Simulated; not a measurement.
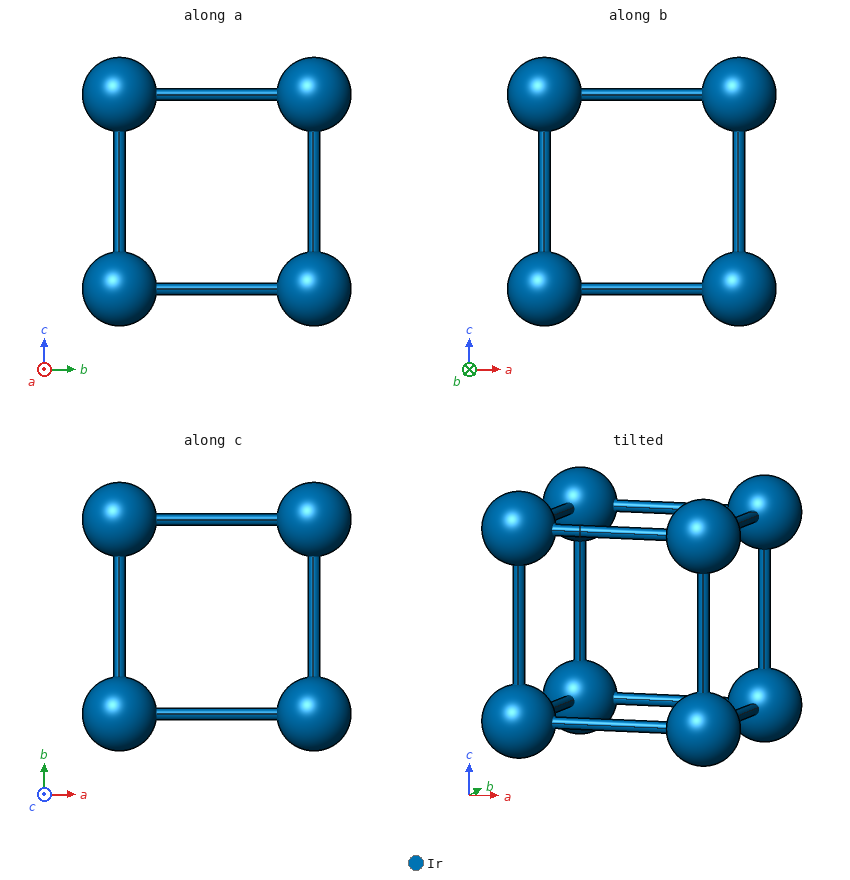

We look at a ball-and-stick model of the crystal along the a axis, along the b axis, along the c axis and slightly off an axis. The frame is the conventional unit cell; atoms at its boundary are shown with their periodic copies.

Lattice parameters: a = 2.5702 Å, b = 2.5702 Å, c = 2.5702 Å, α = 90.000°, β = 90.000°, γ = 90.000°.

Question: Reconstruct the structure as a CIF with its space group and independent sites.

Answer:
```cif
data_structure
_symmetry_space_group_name_H-M 'P m -3 m'
_symmetry_Int_Tables_number 221
_cell_length_a 2.5702
_cell_length_b 2.5702
_cell_length_c 2.5702
_cell_angle_alpha 90.000
_cell_angle_beta 90.000
_cell_angle_gamma 90.000
_cell_volume 16.98
loop_
_atom_site_label
_atom_site_type_symbol
_atom_site_symmetry_multiplicity
_atom_site_Wyckoff_symbol
_atom_site_fract_x
_atom_site_fract_y
_atom_site_fract_z
_atom_site_occupancy
Ir1 Ir 1 a 0.0000 0.0000 0.0000 1
```

The starting point was a structure type filled with this element by a generator (whether the element takes this form wasn't checked). Earlier steps of the study may have refined or changed the cell and positions. It was run through an electronic-structure code as a DFT input.

The run behind this took 16 s (wall time) on one thread (processor not recorded). The program was a development build.
